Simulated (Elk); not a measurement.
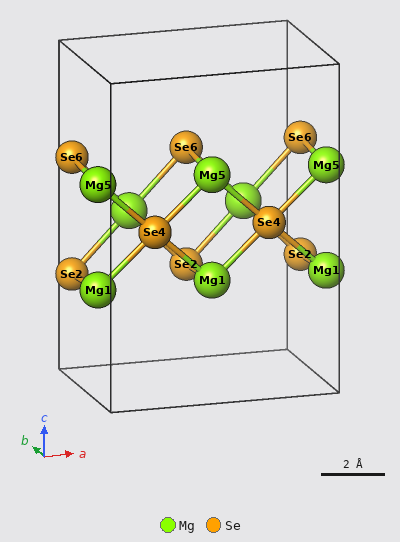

*The structure (ball-and-stick view of the 2 × 1 repeat of the cell, with the vacuum cut short, seen slightly off an axis; atoms are numbered from 1 in the order of the input). An atom can appear more than once, as a periodic image.*

**Single-point calculation of MgSe**

- system: MgSe (slab, 6 atoms in the cell)
- method: DFT, LDA (Perdew-Wang), all-electron APW+lo, core hole, Dirac cores, scalar-relativistic bands, no spin polarisation (Elk 11.2.3 (patched build))

It belongs to a series of runs on one base structure; here: hole of 0.5 electron in 1s of the outer layer.

**Standard output**
```
┌─────────────────────────────────┐
│ Elk code version 11.2.3 started │
└─────────────────────────────────┘

┌──────────────────┐
│ Current task : 0 │
└──────────────────┘

┌──────────────────┐
│ Elk code stopped │
└──────────────────┘
```

**INFO.OUT (set-up, first and last loops)**
```
┌─────────────────────────┐
│ Elk code version 11.2.3 │
└─────────────────────────┘

All units are atomic (Hartree, Bohr, etc.)

┌─────────────────────────────────────────────────┐
│ Ground-state run starting from atomic densities │
└─────────────────────────────────────────────────┘

Lattice vectors :
   7.205075025       0.000000000       0.000000000
   0.000000000       10.18951482       0.000000000
   0.000000000       0.000000000       31.77158739

Reciprocal lattice vectors :
  0.8720499489       0.000000000       0.000000000
   0.000000000      0.6166324324       0.000000000
   0.000000000       0.000000000      0.1977611389

Unit cell volume      :    2332.549809
Brillouin zone volume :   0.1063429439

Muffin-tin inner radius fraction :   0.1000000000E-01

Nuclei treated as point charges

Species : 1 (Mg_h1)
 parameters loaded from : Mg_h1.in
 name : magnesium
 nuclear charge    :   -12.00000000
 electronic charge :    12.00000000
 atomic mass :    44305.30466
 muffin-tin radius :    2.200000000
 number of radial points in muffin-tin :    597
 inner part over the whole radius :   0.9104848433E-02
 number on inner part of muffin-tin    :    417
 approximate nuclear radius :   0.5710277704E-04
 number of mesh points to nuclear radius :    193
 atomic positions (lattice), magnetic fields (Cartesian) :
  1 :   0.00000000  0.25000000  0.39648636    0.00000000  0.00000000  0.00000000

Species : 2 (Se)
 parameters loaded from : Se.in
 name : selenium
 nuclear charge    :   -34.00000000
 electronic charge :    34.00000000
 atomic mass :    143935.2749
 muffin-tin radius :    2.400000000
 number of radial points in muffin-tin :    749
 inner part over the whole radius :   0.9387326808E-02
 number on inner part of muffin-tin    :    533
 approximate nuclear radius :   0.7785908700E-04
 number of mesh points to nuclear radius :    271
 atomic positions (lattice), magnetic fields (Cartesian) :
  1 :   0.00000000  0.75000000  0.38531133    0.00000000  0.00000000  0.00000000
  2 :   0.50000000  0.25000000  0.50000000    0.00000000  0.00000000  0.00000000
  3 :   0.00000000  0.75000000  0.61468867    0.00000000  0.00000000  0.00000000

Species : 3 (Mg)
 parameters loaded from : Mg.in
 name : magnesium
 nuclear charge    :   -12.00000000
 electronic charge :    12.00000000
 atomic mass :    44305.30466
 muffin-tin radius :    2.200000000
 number of radial points in muffin-tin :    597
 inner part over the whole radius :   0.9104848433E-02
 number on inner part of muffin-tin    :    417
 approximate nuclear radius :   0.5710277704E-04
 number of mesh points to nuclear radius :    193
 atomic positions (lattice), magnetic fields (Cartesian) :
  1 :   0.50000000  0.75000000  0.50000000    0.00000000  0.00000000  0.00000000
  2 :   0.00000000  0.25000000  0.60351364    0.00000000  0.00000000  0.00000000

Total number of atoms per unit cell :    6
Total muffin-tin volume :    307.5242217
 ratio of muffin-tin to unit cell volume :   0.1318403665

Spin treatment :
 spin-unpolarised

Number of Bravais lattice symmetries :    8
Number of crystal symmetries         :    4
Crystal has no inversion symmetry
Complex Hermitian eigensolver will be used

k-point grid :      6     4     1
k-point offset :    0.000000000       0.000000000       0.000000000
k-point set is reduced with full crystal symmetry group
Total number of k-points :       12

Muffin-tin radius times maximum |G+k| :    7.000000000
 using average radius
Maximum |G+k| for APW functions       :    3.043478261
Maximum (1/2)|G+k|²                   :    4.631379962
Maximum |G| for potential and density :    12.00000000
Constant for pseudocharge density :    7
 order of it for each species :   14  14  14
 order of it for pair densities of each species (exact exchange by exxq0 0: 14) :    8  11   8
Radial integration step length :    4

G-vector grid sizes :     28    40   125
Number of G-vectors :    68069

Maximum angular momentum used for
 APW functions            :    8
 outer part of muffin-tin :    6
 inner part of muffin-tin :    3

Total nuclear charge    :   -138.0000000
Total core charge       :    59.50000000
Total valence charge    :    78.50000000
Total excess charge     :    0.000000000
Total electronic charge :    138.0000000

Effective Wigner radius, rₛ :    1.592041595

Number of empty states         :     36
Total number of valence states :     76
Total number of core states    :     60

Third-order local-orbitals added for an l without core states : T
Total number of local-orbitals :    123

Exchange-correlation functional :      3     0     0
 Perdew-Wang/Ceperley-Alder, Phys. Rev. B 45, 13244 (1992)
 gradient requirement :    0
 local density approximation (LDA)

Smearing type :    3
 Fermi-Dirac
Smearing width :   0.7300000000E-03
Effective electronic temperature (K) :    230.5157681

Mixing type :    3
 Broyden mixing, J. Phys. A: Math. Gen. 17, L317 (1984)

Kohn-Sham potential initialised from atomic data

┌──────────────────────────────┐
│ Self-consistent loop started │
└──────────────────────────────┘

┌─────────────────┐
│ Loop number : 1 │
└─────────────────┘

Energies :
 Fermi                       :    -0.69573143666587E-01
 sum of occupied eigenvalues :     -4552.3332086121
 electron kinetic            :      8027.2880591379
 core electron kinetic       :      7196.0623039131
 Coulomb                     :     -15584.534678015
 Coulomb potential           :     -12161.413498331
 nuclear-nuclear             :      1025.7749262509
 electron-nuclear            :     -21065.672366741
 Hartree                     :      4455.3627624753
 Madelung                    :     -9503.8279288498
 xc potential                :     -418.20776941918
 exchange                    :     -288.25789739649
 correlation                 :     -11.934571141285
 electron entropic           :    -0.10937009066738E-04
 total energy                :     -7857.4390983521

Charges :
 core                        :    59.50000000
 valence                     :    78.50000000
 interstitial                :    8.543565265
 muffin-tins (core leakage)
  species : 1 (Mg_h1)
   atom 1                    :    10.10782643     ( -0.2554866811E-06)
  species : 2 (Se)
   atom 1                    :    32.82127592     (  0.5917273046E-04)
   atom 2                    :    32.85561827     (  0.6042195245E-04)
   atom 3                    :    32.87353222     (  0.5909507516E-04)
  species : 3 (Mg)
   atom 1                    :    10.44702043     ( -0.3406489109E-06)
   atom 2                    :    10.35116146     ( -0.3406489091E-06)
 total in muffin-tins        :    129.4564347
 total calculated charge     :    138.0000360
 total charge                :    138.0000000
 error                       :   0.3601830829E-04

┌─────────────────┐
│ Loop number : 2 │
└─────────────────┘

Energies :
 Fermi                       :    -0.69027929130652E-01
 sum of occupied eigenvalues :     -4552.1417678658
 electron kinetic            :      8024.0822858413
 core electron kinetic       :      7194.3357456048
 Coulomb                     :     -15584.489574486
 Coulomb potential           :     -12161.645252551
 nuclear-nuclear             :      1025.7749262509
 electron-nuclear            :     -21065.349395111
 Hartree                     :      4455.0848943746
 Madelung                    :     -9503.6669482100
 xc potential                :     -414.57880115608
 exchange                    :     -288.25234823208
 correlation                 :     -11.934267578572
 electron entropic           :    -0.10283382142400E-04
 total energy                :     -7860.5939147383

Charges :
 core                        :    59.50000000
 valence                     :    78.50000000
 interstitial                :    8.554324815
 muffin-tins (core leakage)
  species : 1 (Mg_h1)
   atom 1                    :    10.10955542     ( -0.2554866823E-06)
  species : 2 (Se)
   atom 1                    :    32.81535759     (  0.5919613552E-04)
   atom 2                    :    32.85321920     (  0.6042666421E-04)
   atom 3                    :    32.86746273     (  0.5912512125E-04)
  species : 3 (Mg)
   atom 1                    :    10.44741056     ( -0.3406489100E-06)
   atom 2                    :    10.35266969     ( -0.3406489100E-06)
 total in muffin-tins        :    129.4456752
 total calculated charge     :    138.0000356
 total charge                :    138.0000000
 error                       :   0.3563718124E-04

RMS change in Kohn-Sham potential (target) :   0.1091969304     (  0.1000000000E-05)
Absolute change in total energy (target)   :    3.154816386     (  0.1000000000E-04)

[... loops left out ...]

┌──────────────────┐
│ Loop number : 17 │
└──────────────────┘

Energies :
 Fermi                       :    -0.27754496501138E-01
 sum of occupied eigenvalues :     -4542.8415894382
 electron kinetic            :      8027.1689809312
 core electron kinetic       :      7196.5793101666
 Coulomb                     :     -15583.681820968
 Coulomb potential           :     -12172.831159984
 nuclear-nuclear             :      1025.7749262509
 electron-nuclear            :     -21052.506076945
 Hartree                     :      4443.0493297259
 Madelung                    :     -9497.2662409762
 xc potential                :     -397.17941038527
 exchange                    :     -288.05229511653
 correlation                 :     -11.920361734807
 electron entropic           :    -0.38909391615164E-06
 total energy                :     -7856.4854972774

Charges :
 core                        :    59.50000000
 valence                     :    78.50000000
 interstitial                :    9.097289475
 muffin-tins (core leakage)
  species : 1 (Mg_h1)
   atom 1                    :    10.20885963     ( -0.2554866823E-06)
  species : 2 (Se)
   atom 1                    :    32.51863972     (  0.5852788179E-04)
   atom 2                    :    32.70668601     (  0.5964771113E-04)
   atom 3                    :    32.53845402     (  0.5864405126E-04)
  species : 3 (Mg)
   atom 1                    :    10.48160022     ( -0.3406489082E-06)
   atom 2                    :    10.44847093     ( -0.3406489100E-06)
 total in muffin-tins        :    128.9027105
 total calculated charge     :    138.0000278
 total charge                :    138.0000000
 error                       :   0.2777308666E-04

RMS change in Kohn-Sham potential (target) :   0.4388244597E-07 (  0.1000000000E-05)
Absolute change in total energy (target)   :   0.3554835530E-05 (  0.1000000000E-04)

Convergence targets achieved

┌──────────────────┐
│ Loop number : 18 │
└──────────────────┘

Energies :
 Fermi                       :    -0.27754489619991E-01
 sum of occupied eigenvalues :     -4542.8415897767
 electron kinetic            :      8027.1689771273
 core electron kinetic       :      7196.5793082324
 Coulomb                     :     -15583.681820055
 Coulomb potential           :     -12172.831159747
 nuclear-nuclear             :      1025.7749262509
 electron-nuclear            :     -21052.506075363
 Hartree                     :      4443.0493290577
 Madelung                    :     -9497.2662401810
 xc potential                :     -397.17940715691
 exchange                    :     -288.05229511208
 correlation                 :     -11.920361735196
 electron entropic           :    -0.38909377437409E-06
 total energy                :     -7856.4855001636

Charges :
 core                        :    59.50000000
 valence                     :    78.50000000
 interstitial                :    9.097289450
 muffin-tins (core leakage)
  species : 1 (Mg_h1)
   atom 1                    :    10.20885964     ( -0.2554866818E-06)
  species : 2 (Se)
   atom 1                    :    32.51863970     (  0.5852787800E-04)
   atom 2                    :    32.70668598     (  0.5964771095E-04)
   atom 3                    :    32.53845404     (  0.5864405124E-04)
  species : 3 (Mg)
   atom 1                    :    10.48160023     ( -0.3406489095E-06)
   atom 2                    :    10.44847096     ( -0.3406489077E-06)
 total in muffin-tins        :    128.9027105
 total calculated charge     :    138.0000278
 total charge                :    138.0000000
 error                       :   0.2777309328E-04

┌──────────────────────────────┐
│ Self-consistent loop stopped │
└──────────────────────────────┘

Wrote STATE.OUT
```

**File EVALCORE.OUT**
```
Species :    1 (Mg_h1), atom :    1
 n =  1, l =  0, k =  1 :   -48.13455324

Species :    2 (Se), atom :    1
 n =  1, l =  0, k =  1 :   -458.4267788
 n =  2, l =  0, k =  1 :   -58.75611790
 n =  2, l =  1, k =  1 :   -52.74374793
 n =  2, l =  1, k =  2 :   -51.21211827
 n =  3, l =  0, k =  1 :   -7.621327779
 n =  3, l =  1, k =  1 :   -5.564882764
 n =  3, l =  1, k =  2 :   -5.348641995

Species :    2 (Se), atom :    2
 n =  1, l =  0, k =  1 :   -458.4695743
 n =  2, l =  0, k =  1 :   -58.80026283
 n =  2, l =  1, k =  1 :   -52.78769731
 n =  2, l =  1, k =  2 :   -51.25609328
 n =  3, l =  0, k =  1 :   -7.666227937
 n =  3, l =  1, k =  1 :   -5.609821437
 n =  3, l =  1, k =  2 :   -5.393609590

Species :    2 (Se), atom :    3
 n =  1, l =  0, k =  1 :   -458.4155604
 n =  2, l =  0, k =  1 :   -58.74523202
 n =  2, l =  1, k =  1 :   -52.73280818
 n =  2, l =  1, k =  2 :   -51.20118509
 n =  3, l =  0, k =  1 :   -7.610546199
 n =  3, l =  1, k =  1 :   -5.554101966
 n =  3, l =  1, k =  2 :   -5.337863793

Species :    3 (Mg), atom :    1
 n =  1, l =  0, k =  1 :   -45.93770702

Species :    3 (Mg), atom :    2
 n =  1, l =  0, k =  1 :   -45.98769553
```

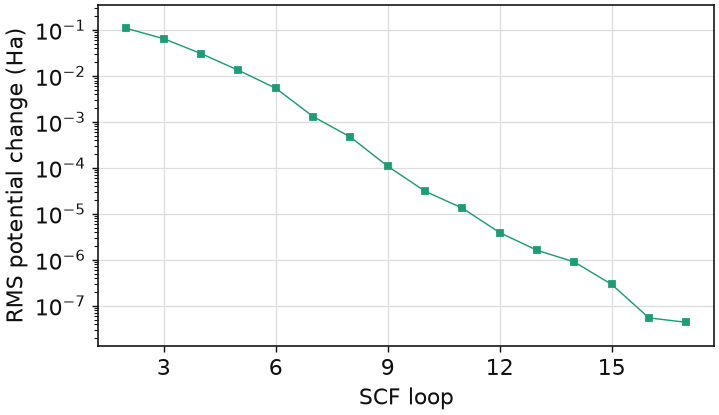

*Convergence of the self-consistent field: RMS potential change against the SCF loop.*

The residual falls at every step.

The run was set up as follows.

**The input (elk.in)**
```
tasks
  0

xctype
  3

rgkmax
  7.0

gmaxvr
  12.0

lmaxapw
  8

lmaxo
  6

lmaxi
  3

nrmtscf
  1.5

nempty
  6

epspot
  1e-06

epsengy
  1e-05

maxscl
  120

lradstp
  4

swidth
  0.00073

tshift
  .false.

sppath
  './'

avec
  7.20507502486 0.00000000000 0.00000000000
  0.00000000000 10.18951481792 0.00000000000
  0.00000000000 0.00000000000 31.77158738811

atoms
  3
  'Mg_h1.in'
  1
  0.000000000000 0.250000000000 0.396486356633   0.000 0.000 0.000
  'Se.in'
  3
  -0.000000000000 0.750000000000 0.385311327849   0.000 0.000 0.000
  0.500000000000 0.250000000000 0.499999998649   0.000 0.000 0.000
  -0.000000000000 0.750000000000 0.614688674041   0.000 0.000 0.000
  'Mg.in'
  2
  0.500000000000 0.750000000000 0.500000000646   0.000 0.000 0.000
  0.000000000000 0.250000000000 0.603513642182   0.000 0.000 0.000

ngridk
  6 4 1
```

**Species file Se.in**
```
 'Se'                                       : spsymb
 'selenium'                                 : spname
  -34.0000                                  : spzn
   143935.2749                              : spmass
  0.342997E-06    2.4000    37.1314    500    : rminsp, rmt, rmaxsp, nrmt
  12                                        : nstsp
   1   0   1   2.00000  T                   : nsp, lsp, ksp, occsp, spcore
   2   0   1   2.00000  T
   2   1   1   2.00000  T
   2   1   2   4.00000  T
   3   0   1   2.00000  T
   3   1   1   2.00000  T
   3   1   2   4.00000  T
   3   2   2   4.00000  F
   3   2   3   6.00000  F
   4   0   1   2.00000  F
   4   1   1   2.00000  F
   4   1   2   2.00000  F
   1                                        : apword
    0.1500   0  F                           : apwe0, apwdm, apwve
   0                                        : nlx
   5                                        : nlorb
   0   2                                    : lorbl, lorbord
    0.1500   0  F                           : lorbe0, lorbdm, lorbve
    0.1500   1  F
   1   2                                    : lorbl, lorbord
    0.1500   0  F                           : lorbe0, lorbdm, lorbve
    0.1500   1  F
   2   2                                    : lorbl, lorbord
    0.1500   0  F                           : lorbe0, lorbdm, lorbve
    0.1500   1  F
   2   2                                    : lorbl, lorbord
    0.1500   0  F                           : lorbe0, lorbdm, lorbve
   -1.9444   0  T
   0   2                                    : lorbl, lorbord
    0.1500   0  F                           : lorbe0, lorbdm, lorbve
   -0.6402   0  T
```

**Species file Mg.in**
```
 'Mg'                                       : spsymb
 'magnesium'                                : spname
  -12.0000                                  : spzn
   44305.30466                              : spmass
  0.577350E-06    2.2000    43.7580    400    : rminsp, rmt, rmaxsp, nrmt
   5                                        : nstsp
   1   0   1   2.00000  T                   : nsp, lsp, ksp, occsp, spcore
   2   0   1   2.00000  F
   2   1   1   2.00000  F
   2   1   2   4.00000  F
   3   0   1   2.00000  F
   1                                        : apword
    0.1500   0  F                           : apwe0, apwdm, apwve
   0                                        : nlx
  5    : nlorb
   0   2                                    : lorbl, lorbord
    0.1500   0  F                           : lorbe0, lorbdm, lorbve
    0.1500   1  F
   1   2                                    : lorbl, lorbord
    0.1500   0  F                           : lorbe0, lorbdm, lorbve
    0.1500   1  F
   0   2                                    : lorbl, lorbord
    0.1500   0  F                           : lorbe0, lorbdm, lorbve
   -2.9139   0  T
   1   2                                    : lorbl, lorbord
    0.1500   0  F                           : lorbe0, lorbdm, lorbve
   -1.7134   0  T
   2   2
    0.3000   0  F
    0.3000   1  F
```

Command:
```bash
OMP_NUM_THREADS=2 elk
```

**Key numbers**

| quantity | value |
| --- | --- |
| outcome | converged |
| total energy | −7856.485500 hartree |
| Fermi energy | −0.027754 hartree |
| hardware | 2 threads of Arm Neoverse V1, 24 GiB of memory available, shared host |
| wall time | 4.6 min (CPU time 9.1 min) |
| peak memory | 0.28 GiB |
